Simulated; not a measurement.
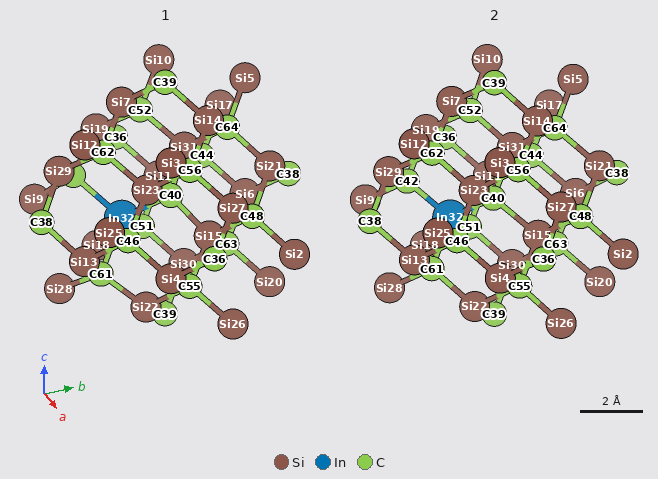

Two geometries of a defect cell of composition Si₃₁InC₃₂ (cell charge −2), drawn at one scale. One is the start of a relaxation, the other its converged end. The picture is a ball-and-stick view of the atoms within 5.0 Å of the atom that moves most (axes of the cell of the calculation (origin shifted)), seen from a free direction.

Theory: DFT, PBEsol, PAW, plane waves. Settings: plane-wave cutoff 420 eV; k-point mesh 1 × 1 × 1; mesh shifted by (0.25, 0.25, 0.25); collinear spin; atoms relaxed in a fixed cell; force threshold 0.03 eV/Å; at most 80 steps.

> Which of the two is the end point?

Structure 1 is the relaxed one. Over 4 geometry steps the energy falls by 4.259 eV per cell of the calculation. The largest force component goes from 6 to 0.018 eV/Å. C40 moves most: 0.26 Å along [1 1 1]. Largest moves by element: C 0.26 Å, Si 0.08 Å, In 0.03 Å. The cell doesn't change. Near-neighbour distances that change, for instance: In32–C42 1.850 → 2.113 Å, In32–C51 1.875 → 2.113 Å, In32–C40 1.887 → 2.122 Å, In32–C61 1.920 → 2.113 Å. Among the angles between lasting bonds that change: Si30–C51–In32 112.9° → 103.9°, Si19–C42–Si29 106.1° → 114.0°, Si15–C40–Si31 107.5° → 114.9°.

Limits of the set-up: the cell is charged, on a uniform background, and energies carry no finite-size correction.

The PBEsol relaxation behind this (64 atoms in its input) needed 40 s on 7 threads of Arm Neoverse V2. Command: `dft run in.yaml --threads 7 --pin off --max-ram 13300MiB --runs-dir r --events-out ev --progress --plain`. The host was shared, and the program was a development build.
